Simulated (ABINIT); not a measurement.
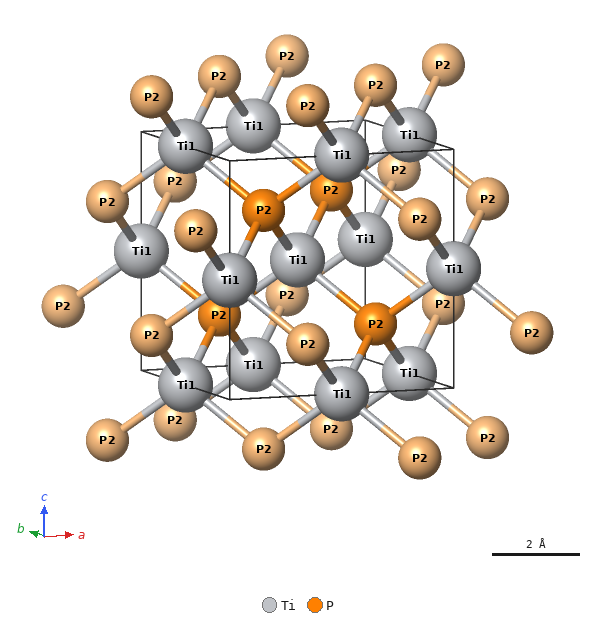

Figure 1. The structure as given in the input (ball-and-stick view of the cell 4 times as large as that of the calculation, set on its symmetry axes, seen slightly off an axis; neighbours outside the cell are drawn fainter; atoms are numbered from 1 in the order of the input). An atom can appear more than once, as a periodic image. Near neighbours in the periodic cell (some may lie outside the picture): Ti has 4 P at 2.40 Å; P has 4 Ti at 2.40 Å.

## Single-point calculation, with input and output: TiP

System: TiP (2 atoms in the cell).
Method: Kohn-Sham DFT of a periodic cell, PBE, PseudoDojo NC SR PBE v0.5 standard, no spin polarisation (ABINIT 10.8.3).

The structure was built on a prototype by a generator; it need not be a known phase.

Log:
```
.Version 10.8.3 of ABINIT
 Symmetries : space group F-4 3 m (#216); Bravais cF (face-center cubic)
================================================================================
 Values of the parameters that define the memory need of the present run
     intxc =       0    ionmov =       0      iscf =       7    lmnmax =       6
     lnmax =       6     mgfft =      45  mpssoang =       3    mqgrid =    3001
     natom =       2  nloc_mem =       1    nspden =       1   nspinor =       1
    nsppol =       1      nsym =      24    n1xccc =    2501    ntypat =       2
    occopt =       6   xclevel =       2
       mpw =        3762          nfft =       91125          nkpt =          29
================================================================================
================================================================================

--------------------------------------------------------------------------------
------------- Echo of variables that govern the present computation ------------
--------------------------------------------------------------------------------
 -outvars: echo values of preprocessed input variables --------
            acell      7.4169235211E+00  7.4169235211E+00  7.4169235211E+00 Bohr
              amu      4.78800000E+01  3.09737620E+01
             ecut      4.20000000E+01 Hartree
              ixc          11
         kptrlatt        8    0    0      0    8    0      0    0    8
          kptrlen      5.93353882E+01
            natom           2
            nband          13
            ngfft          45      45      45
             nkpt          29
            nstep         100
             nsym          24
           ntypat           2
           occopt           6
           prtden           0
        prtebands           0
           prteig           0
            prtwf           0
            rprim      0.0000000000E+00  7.0710678120E-01  7.0710678120E-01
                       7.0710678120E-01  0.0000000000E+00  7.0710678120E-01
                       7.0710678120E-01  7.0710678120E-01  0.0000000000E+00
          spgroup         216
           tolvrs      1.00000000E-10
           tsmear      1.83747000E-03 Hartree
            typat      1  2
           xangst      2.7753000001E+00  2.7753000001E+00  2.7753000001E+00
                       1.3876500000E+00  1.3876500000E+00  1.3876500000E+00
            xcart      5.2445569174E+00  5.2445569174E+00  5.2445569174E+00
                       2.6222784587E+00  2.6222784587E+00  2.6222784587E+00
             xred      5.0000000000E-01  5.0000000000E-01  5.0000000000E-01
                       2.5000000000E-01  2.5000000000E-01  2.5000000000E-01
            znucl       22.00000   15.00000

================================================================================

 chkinp: Checking input parameters for consistency.

================================================================================
== DATASET  1 ==================================================================

--- !DatasetInfo
iteration_state: {dtset: 1, }
dimensions: {natom: 2, nkpt: 29, mband: 13, nsppol: 1, nspinor: 1, nspden: 1, mpw: 3762, }
cutoff_energies: {ecut:  42.0, pawecutdg:  -1.0, }
electrons: {nelect:   1.70000000E+01, charge:   0.00000000E+00, occopt:   6.00000000E+00, tsmear:   1.83747000E-03, }
meta: {optdriver: 0, ionmov: 0, optcell: 0, iscf: 7, paral_kgb: 0, }
...

 Exchange-correlation functional for the present dataset will be:
  GGA: Perdew-Burke-Ernzerhof functional - ixc=11
  J.P.Perdew, K.Burke, M.Ernzerhof, PRL 77, 3865 (1996)

 Real(R)+Recip(G) space primitive vectors, cartesian coordinates (Bohr,Bohr^-1):
 R(1)=  0.0000000  5.2445569  5.2445569  G(1)= -0.0953369  0.0953369  0.0953369
 R(2)=  5.2445569  0.0000000  5.2445569  G(2)=  0.0953369 -0.0953369  0.0953369
 R(3)=  5.2445569  5.2445569  0.0000000  G(3)=  0.0953369  0.0953369 -0.0953369
 Unit cell volume ucvol=  2.8850703E+02 bohr^3
 Angles (23,13,12)=  6.00000000E+01  6.00000000E+01  6.00000000E+01 degrees

 getcut: wavevector=  0.0000  0.0000  0.0000  ngfft=  45  45  45
         ecut(hartree)=     42.000   => boxcut(ratio)=   2.03348

--- Pseudopotential description ------------------------------------------------
- pspini: atom type   1  psp file is ./Ti.upf
12 -101130 2 -1 1586                          pspcod,pspxc,lmax,lloc,mmax
     nproj     2     2     2

- pspini: atom type   2  psp file is ./P.upf
12 -101130 2 -1 1298                          pspcod,pspxc,lmax,lloc,mmax
     nproj     2     2     2

   3.86589346E+02                                ecore*ucvol(ha*bohr**3)
--------------------------------------------------------------------------------

================================================================================

--- !BeginCycle
iteration_state: {dtset: 1, }
solver: {iscf: 7, nstep: 100, nline: 4, wfoptalg: 0, }
tolerances: {tolvrs: 1.00E-10, }
...

     iter   Etot(hartree)      deltaE(h)  residm     vres2
 ETOT  1  -66.089051965696    -6.609E+01 1.280E-01 8.427E+02
 ETOT  2  -65.155256688013     9.338E-01 1.246E-01 6.986E+03
 ETOT  3  -66.316626338172    -1.161E+00 5.334E-02 2.642E+00
 ETOT  4  -66.318367386467    -1.741E-03 1.671E-02 3.790E-01
 ETOT  5  -66.318409882860    -4.250E-05 5.488E-03 5.961E-02
 ETOT  6  -66.318417458464    -7.576E-06 3.474E-03 5.723E-03
 ETOT  7  -66.318418374837    -9.164E-07 7.424E-04 1.641E-04
 ETOT  8  -66.318418401669    -2.683E-08 5.507E-04 2.403E-06
 ETOT  9  -66.318418401779    -1.093E-10 1.118E-04 1.551E-06
 ETOT 10  -66.318418401998    -2.196E-10 9.904E-05 3.009E-08
 ETOT 11  -66.318418402005    -6.224E-12 3.425E-05 1.421E-09
 ETOT 12  -66.318418402005    -2.842E-13 2.529E-05 4.930E-11

 At SCF step   12       vres2   =  4.93E-11 < tolvrs=  1.00E-10 =>converged.

 Cartesian components of stress tensor (hartree/bohr^3)
  sigma(1 1)=  1.78176031E-06  sigma(3 2)=  0.00000000E+00
  sigma(2 2)=  1.78176031E-06  sigma(3 1)=  0.00000000E+00
  sigma(3 3)=  1.78176031E-06  sigma(2 1)=  0.00000000E+00

--- !ResultsGS
iteration_state: {dtset: 1, }
comment   : Summary of ground state results
lattice_vectors:
- [  0.0000000,   5.2445569,   5.2445569, ]
- [  5.2445569,   0.0000000,   5.2445569, ]
- [  5.2445569,   5.2445569,   0.0000000, ]
lattice_lengths: [   7.41692,    7.41692,    7.41692, ]
lattice_angles: [ 60.000,  60.000,  60.000, ] # degrees, (23, 13, 12)
lattice_volume:   2.8850703E+02
convergence: {deltae: -2.842E-13, res2:  4.930E-11, residm:  2.529E-05, diffor: null, }
etotal    :  -6.63184184E+01
entropy   :   0.00000000E+00
fermie    :   2.16197995E-01
cartesian_stress_tensor: # hartree/bohr^3
- [  1.78176031E-06,   0.00000000E+00,   0.00000000E+00, ]
- [  0.00000000E+00,   1.78176031E-06,   0.00000000E+00, ]
- [  0.00000000E+00,   0.00000000E+00,   1.78176031E-06, ]
pressure_GPa:  -5.2421E-02
xred      :
- [  5.0000E-01,   5.0000E-01,   5.0000E-01, Ti]
- [  2.5000E-01,   2.5000E-01,   2.5000E-01,  P]
cartesian_forces: # hartree/bohr
- [ -5.01383890E-32,  -5.01383890E-32,   1.50415167E-31, ]
- [  5.01383890E-32,   5.01383890E-32,  -1.50415167E-31, ]
force_length_stats: {min:   1.66290224E-31, max:   1.66290224E-31, mean:   1.66290224E-31, }
...

 Integrated electronic density in atomic spheres:
 ------------------------------------------------
 Atom  Sphere_radius  Integrated_density
    1        2.00000          9.50197149
    2        2.00000          2.85822329
================================================================================

 ----iterations are completed or convergence reached----

 Mean square residual over all n,k,spin=   13.644E-08; max=  25.285E-06
 reduced coordinates (array xred) for    2 atoms
       0.500000000000      0.500000000000      0.500000000000
       0.250000000000      0.250000000000      0.250000000000
 rms dE/dt=  7.4375E-31; max dE/dt=  1.0518E-30; dE/dt below (all hartree)
    1       0.000000000000      0.000000000000      0.000000000000
    2       0.000000000000      0.000000000000     -0.000000000000

 cartesian coordinates (angstrom) at end:
    1      2.77530000008529     2.77530000008529     2.77530000008529
    2      1.38765000004264     1.38765000004264     1.38765000004264

 cartesian forces (hartree/bohr) at end:
    1     -0.00000000000000    -0.00000000000000     0.00000000000000
    2      0.00000000000000     0.00000000000000    -0.00000000000000
 frms,max,avg= 9.6007706E-32 1.5041517E-31   0.000E+00  0.000E+00  0.000E+00 h/b

 cartesian forces (eV/Angstrom) at end:
    1     -0.00000000000000    -0.00000000000000     0.00000000000000
    2      0.00000000000000     0.00000000000000    -0.00000000000000
 frms,max,avg= 4.9369147E-30 7.7346589E-30   0.000E+00  0.000E+00  0.000E+00 e/A
 length scales=  7.416923521074  7.416923521074  7.416923521074 bohr
              =  3.924866899700  3.924866899700  3.924866899700 angstroms
 Fermi (or HOMO) energy (hartree) =   0.21620   Average Vxc (hartree)=  -0.35881
 Eigenvalues (hartree) for nkpt=  29  k points:
 kpt#   1, nband= 13, wtk=  0.00195, kpt=  0.0000  0.0000  0.0000 (reduced coord)
  -1.89596   -1.02341   -1.02341   -1.02341   -0.19191    0.11618    0.11618    0.11618
   0.23287    0.23287    0.34721    0.39158    0.39158
      occupation numbers for kpt#   1
   2.00000    2.00000    2.00000    2.00000    2.00000    2.00000    2.00000    2.00000
   0.00000    0.00000    0.00000    0.00000    0.00000
 prteigrs : prtvol=0 or 1, do not print more k-points.

--- !EnergyTerms
iteration_state     : {dtset: 1, }
comment             : Components of total free energy in Hartree
kinetic             :  2.59816911520715E+01
hartree             :  1.79406804320134E+01
xc                  : -1.07668581196130E+01
Ewald energy        : -4.15227644893969E+01
psp_core            :  1.33996506569809E+00
local_psp           : -6.09023201675682E+01
non_local_psp       :  1.61116060472582E+00
internal            : -6.63184455220693E+01
'-kT*entropy'       :  2.71200643936698E-05
total_energy        : -6.63184184020049E+01
total_energy_eV     : -1.80461609835953E+03
band_energy         : -9.38321843867865E+00
...

 Cartesian components of stress tensor (hartree/bohr^3)
  sigma(1 1)=  1.78176031E-06  sigma(3 2)=  0.00000000E+00
  sigma(2 2)=  1.78176031E-06  sigma(3 1)=  0.00000000E+00
  sigma(3 3)=  1.78176031E-06  sigma(2 1)=  0.00000000E+00

-Cartesian components of stress tensor (GPa)         [Pressure= -5.2421E-02 GPa]
- sigma(1 1)=  5.24211982E-02  sigma(3 2)=  0.00000000E+00
- sigma(2 2)=  5.24211982E-02  sigma(3 1)=  0.00000000E+00
- sigma(3 3)=  5.24211982E-02  sigma(2 1)=  0.00000000E+00

== END DATASET(S) ==============================================================
================================================================================

 -outvars: echo values of variables after computation  --------
            acell      7.4169235211E+00  7.4169235211E+00  7.4169235211E+00 Bohr
           etotal     -6.6318418402E+01
            fcart     -5.0138389041E-32 -5.0138389041E-32  1.5041516712E-31
                       5.0138389041E-32  5.0138389041E-32 -1.5041516712E-31
            rprim      0.0000000000E+00  7.0710678120E-01  7.0710678120E-01
                       7.0710678120E-01  0.0000000000E+00  7.0710678120E-01
                       7.0710678120E-01  7.0710678120E-01  0.0000000000E+00
           strten      1.7817603122E-06  1.7817603122E-06  1.7817603122E-06
                       0.0000000000E+00  0.0000000000E+00  0.0000000000E+00
           xangst      2.7753000001E+00  2.7753000001E+00  2.7753000001E+00
                       1.3876500000E+00  1.3876500000E+00  1.3876500000E+00
             xred      5.0000000000E-01  5.0000000000E-01  5.0000000000E-01
                       2.5000000000E-01  2.5000000000E-01  2.5000000000E-01
 Calculation completed.
```

The run was set up as follows.

The input:
```
# Pseudopotentials
pp_dirpath "./"
pseudos "Ti.upf, P.upf"

# Structure
acell 3.9248668997 3.9248668997 3.9248668997 Angstrom
rprim
     0.0000000000     0.7071067812     0.7071067812
     0.7071067812     0.0000000000     0.7071067812
     0.7071067812     0.7071067812     0.0000000000
ntypat 2
znucl 22 15
natom 2
typat 1 2
xred
     0.5000000000     0.5000000000     0.5000000000
     0.2500000000     0.2500000000     0.2500000000

# Plane-wave basis
ecut 42.0

# k points
kptopt 1
ngkpt 8 8 8
nshiftk 1
shiftk 0.0 0.0 0.0

# Exchange and correlation
ixc 11

# Bands and occupations
nband 13
occopt 6
tsmear 0.00183747

# SCF cycle
nstep 100
tolvrs 1.0e-10

# Output
iomode 3
prtwf 0
prtden 0
prteig 0
prtebands 0
```

Launched with:
```bash
abinit run.abi > log 2>&1
```

Summary:

| quantity | value |
| --- | --- |
| outcome | converged |
| space group (tolerance 0.01 Å) | F-43m (216) |
| electrons treated | 17 |
| free energy | −1804.6161 eV |
| Fermi energy | 5.883 eV |
| gap on the k-point mesh | none (metallic) |
| pressure | −0.05 GPa |
| largest force (length of the vector) | under 0.001 eV/Å |
| hardware | 1 thread of AMD EPYC 7571, 16 GiB of memory available, shared host |
| wall time | 100 s |
| peak memory | 0.1 GiB |
